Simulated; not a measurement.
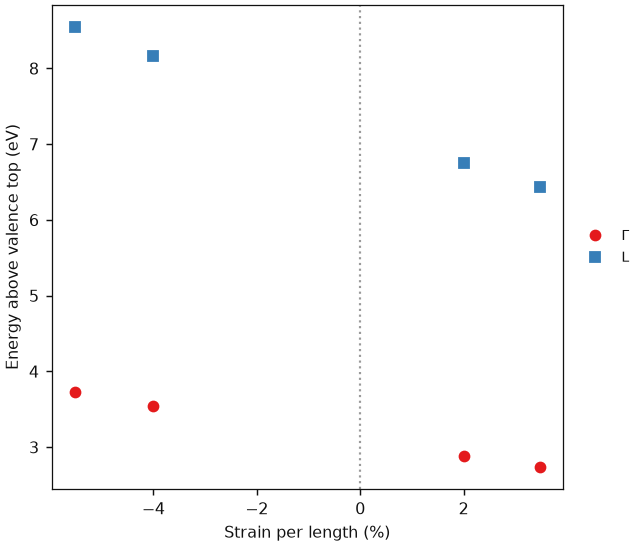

Lowest conduction level at each named k point, counted from the valence-band top at W. The names follow the standardised cell of this lattice; in reduced coordinates of the cell that was run, L is (0.5, 0.5, 0.5) and W is (0.5, 0.25, 0.75). One run is left out (dotted line).

System: fluorite-type CdF$_{2}$, space group Fm-3m (No. 225), 3 atoms in the primitive cell, relaxed with r2SCAN; unstrained, cubic a = 5.388 Å. All lengths are scaled by the strain listed; symmetry fixes the atoms. Points keep the names and reduced coordinates of the unstrained primitive cell. Method: PBE, built-in PAW set, no spin polarisation, no spin-orbit coupling, 8×8×8 k mesh, 420 eV cutoff.

```csv
strain,Γ (eV),L (eV)
−5.52 %,3.73,8.55
−4 %,3.55,8.16
+2 %,2.89,6.75
+3.47 %,2.73,6.43
```

> Estimate the values at 0 %.

Fits through the other points give 3.11 eV at Γ (a straight line) and 7.19 eV at L (a parabola). The run itself gives 3.10 and 7.19 eV, within 0.01 eV of the estimates.

> How fast do the levels move with strain?

Straight lines through the points have slopes of −111 at Γ and −236 at L (meV for each 1 % of strain). The points bend away from straight lines by up to 0.03 eV, so these are means over the range.

LDA, GGA and most meta-GGA functionals understate gaps. The cell was built by a generator and needn't be a form met in nature.

Time and hardware: 5 timed runs behind this (PBE single point; inputs of 3 atoms) took 0.86 to 1.2 s of wall time each (median 0.99 s), on 2 to 4 threads of Arm Neoverse N1 or Arm Neoverse V1 (where recorded). Launch command of the longest: `dft run input.yaml --threads 4 --pin off --max-ram 4608MiB --backend cpu --events-out ev --progress --plain --runs-dir out`. Some hosts were shared with other jobs. The program was a development build.
